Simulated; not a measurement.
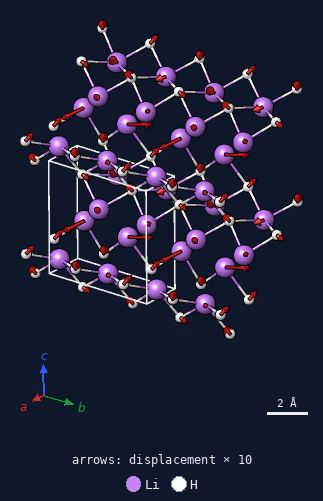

A relaxation of a crystal of Li$_{2}$H (a generated structure, set up in P1) (coarse preliminary run). The starting structure is drawn; red arrows show the displacements (the part carried along by the change of the cell is left out), magnified 10 times.

The picture is a ball-and-stick view of the cell of the calculation, repeated 1 × 2 × 2 with one cell outlined, seen slightly off an axis.

These are results of an electronic-structure code, DFT PBE, scalar-relativistic, plane waves, PAW, not measurements.

The input:
```yaml
crystal:
  lattice:
    - [-0.1289483847, -0.0253155844, -4.8979082751]
    - [5.2331424975, 0.0904267713, 0.1336837208]
    - [-1.408272905, -5.6206918742, -0.0624409903]
  atoms:
    - { symbol: Li, position: [0.7303757758, 0.0252265237, 0.0989410554] }
    - { symbol: Li, position: [0.7254964824, 0.5220257353, 0.1032755448] }
    - { symbol: Li, position: [0.2102289681, 0.4771644334, 0.893918405] }
    - { symbol: Li, position: [0.2218876891, 0.9854547082, 0.9054707299] }
    - { symbol: Li, position: [0.6595572781, 0.413949942, 0.6355835848] }
    - { symbol: Li, position: [0.6575539439, 0.9045348884, 0.6293642425] }
    - { symbol: Li, position: [0.1563600248, 0.1159213667, 0.3857337589] }
    - { symbol: Li, position: [0.1681634716, 0.5674090392, 0.3645560698] }
    - { symbol: H, position: [0.5392466416, 0.2093270182, 0.8750734414] }
    - { symbol: H, position: [0.5574007326, 0.727679368, 0.8713519019] }
    - { symbol: H, position: [0.0233606137, 0.2761619005, 0.1183341555] }
    - { symbol: H, position: [0.0503642583, 0.7751450764, 0.1183971101] }
basis:
  ecutwfc: 420
kpoints:
  mp_grid: { grid: [4, 4, 4] }
hamiltonian:
  xc: pbe
scf:
  occupations: { method: gaussian, width: 0.2 }
  lower_state_search: "off"
output:
  forces: true
  stress: true
  eigenvalues: true
relax:
  adjacent_minimum: "off"
  f_tol: 0.025
  max_steps: 60
  cell: { stress_tol: 0.25 }
```

Command:
```bash
dft run input.yaml --threads 1 --pin off --max-ram 2048MiB --backend cpu --events-out ev --progress --plain --runs-dir out
```

Q: What happened in the run?

A: After 2 accepted moves (3 points after the start) the energy has fallen by 14.6 meV per atom. Largest force component: 0.52 eV/Å at the start, 0.014 eV/Å at the end. Pressure: −0.19 GPa at the start and −0.01 GPa at the end. The SCF was repeated once at an unchanged geometry on a basis and grid sized afresh for the cell, which shifted the energy by less than 0.05 meV per atom at most. The largest moves relative to the cell, 0.14 Å, are those of Li7 and Li8. Li7 goes roughly along [0 −3 −2]. Largest moves by element: Li 0.14 Å, H 0.11 Å. Cell: a 4.900 → 4.924 Å (+0.5 %), b 5.236 → 5.099 Å (−2.6 %), c 5.795 → 5.798 Å (0.0 %), α 105.1° → 102.4°, β 88.7° → 90.0°, γ 93.0° → 90.1°. Volume −0.8 %. Among the contacts that change: Li7–Li8 2.846 → 2.547 Å, Li8–H12 2.112 → 1.941 Å, Li3–H9 2.174 → 2.007 Å, Li7–Li8 (another image) 2.396 → 2.551 Å. Among the angles between lasting bonds that change: H9–Li5–H10 86.9° → 81.8°, Li1–H11–Li2 83.6° → 79.0°, Li4–H9–Li6 85.2° → 81.7°. The space group, which depends on the tolerance, stays P1 (No. 1). The run took 20 s on 1 thread of Intel(R) Xeon(R) 6975P-C (Granite Rapids), with other jobs on the host, peak memory 0.42 GiB.
